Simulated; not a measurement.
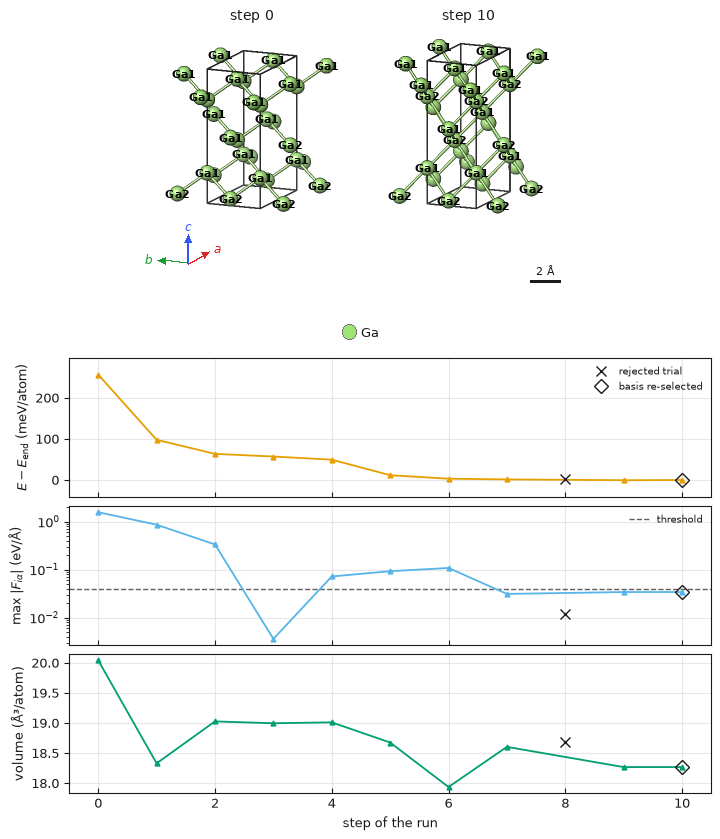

First and last geometry of a relaxation of a crystal of Ga (built on the grey arsenic (A7)_166 type) (coarse preliminary run), with the history of the run. Style: ball-and-stick. Shown: the conventional cell (3 times the calculation's cell), from a free direction. Lengths and directions refer to the drawn axes.

Case: grey arsenic (A7) type (R-3m, No. 166).

Level of theory: DFT PBEsol, scalar-relativistic, plane waves, PAW. (plane-wave cutoff 420 eV; k-point mesh 6 × 6 × 6; occupations gaussian; smearing width 0.1 eV; no spin polarisation; cell and atoms relaxed; force threshold 0.04 eV/Å; at most 70 steps)

Q: Did the run converge, and what did it change?

A: It converged. The energy falls by 256 meV per atom in 8 accepted moves (10 points after the start). The largest force component goes from 1.6 to 0.034 eV/Å. Pressure: 1.58 GPa at the start and 0.31 GPa at the end. The line search rejected the trial step at point 8 of the run, counted from 0. At 1 point the geometry stayed and the basis and grid were re-selected for the new cell (energy shift of 0.4 meV per atom at most each time). The largest moves relative to the cell, 0.25 Å, are those of Ga1 and Ga2. Ga1 goes along +c. The drawn cell changes as follows: a = b 3.682 → 3.406 Å (−7.5 %), c 10.242 → 10.912 Å (+6.5 %); the volume changes by −8.9 %. Among the contacts that change: Ga1–Ga2 3.036 → 2.675 Å, Ga1–Ga2 (another image) 2.465 → 2.682 Å. Among the angles between lasting bonds that change: Ga2–Ga1–Ga2 96.7° → 78.8°. The space group stays R-3m (No. 166). The run took roughly 19 core-seconds on a shared host.
